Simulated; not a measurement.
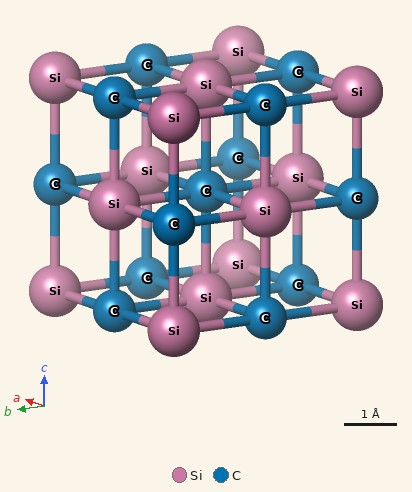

**Figure 1.** The input geometry (ball-and-stick view of the cell 4 times as large as that of the calculation, set on its symmetry axes, seen at an oblique angle). Near neighbours in the crystal (not all of them lie inside the picture): Si has 6 C at 2.12 Å; C has 6 Si at 2.12 Å.

**Single-point calculation, with input and output: SiC**

System: SiC (2 atoms in the cell).
Method: DFT PBEsol, scalar-relativistic, plane waves, PAW, no spin polarisation.

The structure was built on a prototype by a generator; it need not be a known phase.

Log:
```
Engine: dft, x86_64-unknown-linux-gnu
Pseudopotentials: kind: paw
Pseudopotential: Si, paw, valence charge 4, recommended cutoff 420 eV (normal), Si.paw
Pseudopotential: C, paw, valence charge 4, recommended cutoff 420 eV (normal), C.paw
Functional definition: PBEsol
  exchange = pbesol_x
  correlation = pbesol_c
Crystal: 2 atoms, lattice volume = 19.037 Å³
Basis set: ecut = 420 eV, 339 PW (Γ), exchange–correlation on 48×48×48 points (8 copies of the dense FFT grid, shifted against one another)
Bands: 8, of which v1, the nominal top of the filled ones, is band 4 counted from 1 (3 counted from 0)
Symmetry: 48 space group operations
Space group: Fm-3m (ITA 225), of the structure as read, at distance tolerance 2.7e-5 Å
k-points: 29 of 512
Non-local potential: Si, projectors of the file, l = 0: 2, l = 1: 2, l = 2: 2
Non-local potential: C, projectors of the file, l = 0: 2, l = 1: 2, l = 2: 1
PAW form: soft (Blöchl's): semilocal exchange-correlation on the pseudo side does not see the compensation charge
PAW frozen core: Si, regenerated for the run's functional, and the local potential with it (the file was generated under x = pbe(κ = 0.804, μ = 0.2195149727645171), c = pbe(β = 0.06672455060314922))
PAW frozen core: C, regenerated for the run's functional, and the local potential with it (the file was generated under x = pbe(κ = 0.804, μ = 0.2195149727645171), c = pbe(β = 0.06672455060314922))
PAW one-centre angular grid: Si, 110 points (default); XC on 64 Gauss nodes
PAW one-centre angular grid: C, 110 points (default); XC on 64 Gauss nodes
Initial density: superposition of atomic densities (neutral atoms: chi_scale 0, normalization atom), corrected by the library's trained network
Initial wavefunctions: pseudopotential atomic-orbital guess
Functional: x = pbesol(κ = 0.804, μ = 0.12345679012345678), c = pbesol(β = 0.046)
SCF iter   1: F=—  HF=-867.153306 eV  |F-HF|=—  |Δ(HF+E_count)|=         —  Δρ=1.06e-2  dr2=2.54e-2  ethr=1.77e-3  ⟨swp⟩=5.2  Hψ=1747  notcnv=0
preconditioner: auto → none  [metal: Δε(μ)=0.018 eV  Ē_g=13.488 eV  σ=0.100 eV  W_gap=0.10  n_scr=0 (ndim 8)  ℏωp=24.1 eV  f_vac=0.000  D(μ)=0.87/eV (n_scr^D=8)]
SCF iter   2: F=—  HF=-867.146262 eV  |F-HF|=—  |Δ(HF+E_count)|=   7.04e-3  Δρ=3.20e-3  dr2=1.77e-3  ethr=3.17e-4  ⟨swp⟩=2.3  Hψ=561  notcnv=0
SCF iter   3: F=—  HF=-867.145759 eV  |F-HF|=—  |Δ(HF+E_count)|=   5.03e-4  Δρ=8.73e-4  dr2=6.67e-5  ethr=2.21e-5  ⟨swp⟩=2.4  Hψ=330  notcnv=0
SCF iter   4: F=—  HF=-867.145770 eV  |F-HF|=—  |Δ(HF+E_count)|=   1.16e-5  Δρ=4.48e-5  dr2=1.42e-7  ethr=8.34e-7  ⟨swp⟩=1.1  Hψ=234  notcnv=0
iter 5 did not close the SCF: its close was put off for the readings that it lacked (scf_convergence_deferred on its scf_iter line)
SCF iter   5: F=-867.145771 eV  HF=-867.145771 eV  |F-HF|=1.24e-11  |Δ(HF+E_count)|=   4.38e-8  Δρ=3.28e-6  dr2=8.10e-10  ethr=1.78e-9  ⟨swp⟩=2.4  Hψ=345  notcnv=0
SCF iter   6: F=-867.145771 eV  HF=-867.145771 eV  |F-HF|=5.91e-12  |Δ(HF+E_count)|=  3.72e-10  Δρ=4.03e-7  dr2=6.41e-12  ethr=1.01e-11  ⟨swp⟩=1.2  Hψ=695  notcnv=0
SCF 1 converged in 6 iterations: F = -867.145771 eV  dr2 = 6.41e-12
  greatest PAW one-centre occupation: 0.643 electrons in one spin orbital (limit 2), on the C atom at site 1 (counted from 0), in its partial waves of l = 0
SCF converged after 6 iterations
Free energy (F): -867.145771 eV
Harris-Foulkes:  -867.145771 eV  (|F-HF|=5.91e-12)
Internal energy: -867.141416 eV  (E = F + TS)
E sigma→0 (E₀):  -867.143593 eV
Entropy (-TS):   -0.004354 eV (-2.177 meV/atom)
Fermi energy:    11.618312 eV
--- Per-component energies (eV) ---
  E_band       = 41.575666
  E_kinetic    = 130.706620
  E_local      = -61.700518  (includes V_loc(G=0)·N_el)
  E_nonlocal   = 49.400897
  E_hartree    = 19.539415
  E_xc         = -103.423487
  E_vxc        = -107.706839  (∫ρ·V_xc dr)
  E_paw        = -593.263202  (= ΣΔE_a)
  E_vpaw       = -8.203336  (= ΣTr[D̂ρ^β])
  E_aug_tail   = 0.000013  (compensation charges beyond the density's cutoff)
  E_ewald      = -308.453817
  E_core_change = 0.052661  (= ΣΔE_core)
  E_smearing   = -0.004354  (= −TS)
  E_closure    = 0.000000  (closes the sum)
  Σ components = -867.145771   (vs F -867.145771, Δ=0.00e0)
--- Forces (eV/Å), atoms counted from 1 ---
  atom   1  Si    -0.00000000     0.00000000     0.00000000
  atom   2  C      0.00000000    -0.00000000     0.00000000
  max |Σ_I F_I| component: 4.14e-30 eV/Å
--- Stress (GPa, compression-positive) ---
      -25.932137       0.000000      -0.000000
       -0.000000     -25.932137      -0.000000
       -0.000000       0.000000     -25.932137
  P = ⅓ Tr σ = -25.9321 GPa (-259.321 kbar)
--- Band table (eV; the first three rows and the last of 29) ---
  k-point 0: bands = ["-5.1366", "11.7846", "11.7846", "11.7846", "16.9951", "20.6184", "20.6184", "20.6184"]
  k-point 1: bands = ["-4.7913", "9.9947", "11.6262", "11.6262", "17.6143", "20.1837", "20.4600", "20.4600"]
  k-point 2: bands = ["-3.7660", "6.7120", "11.3259", "11.3259", "17.3733", "18.4223", "18.4223", "20.5536"]
  k-point 28: bands = ["1.5599", "4.8556", "4.8556", "5.0405", "15.6097", "18.5851", "21.0970", "21.0970"]
```

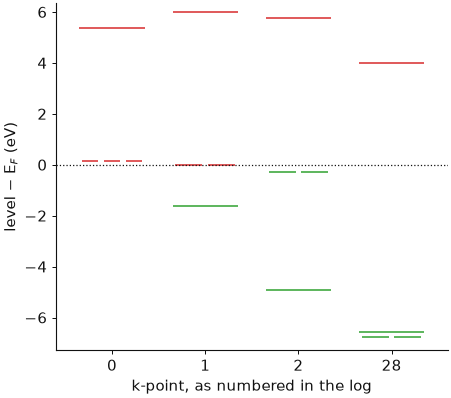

**Figure 2.** Kohn–Sham levels near the Fermi level (dotted) at the few k-points that the log prints; levels within 0.02 eV of each other stand side by side. The system is metallic on the full mesh.

The run was set up as follows.

Input:
```yaml
crystal:
  lattice:
    - [0.0, 2.11927105, 2.11927105]
    - [2.11927105, 0.0, 2.11927105]
    - [2.11927105, 2.11927105, 0.0]
  atoms:
    - { symbol: Si, position: [0.0, 0.0, 0.0] }
    - { symbol: C, position: [0.5, 0.5, 0.5] }
basis:
  ecutwfc: 420
kpoints:
  mp_grid: { grid: [8, 8, 8] }
hamiltonian:
  xc: pbesol
scf:
  occupations: { method: gaussian, width: 0.1 }
output:
  forces: true
  stress: true
  eigenvalues: true
```

Launched with:
```bash
dft run input.yaml --threads 4 --pin off --max-ram 10240MiB --backend cpu --events-out ev --progress --plain --runs-dir out
```

Results in brief:

- outcome: converged
- space group (tolerance 0.01 Å): Fm-3m (225)
- electrons treated: 8
- free energy: −867.1458 eV
- Fermi energy: 11.618 eV
- gap on the k-point mesh: none (metallic)
- pressure: −25.93 GPa
- largest force (length of the vector): under 0.001 eV/Å
- hardware: 4 threads of AMD EPYC (Zen 5), 64 GiB of memory available, shared host
- peak memory: 0.32 GiB

The cell is under a tension of 26 GPa at this level, so it is not at its volume of zero pressure.
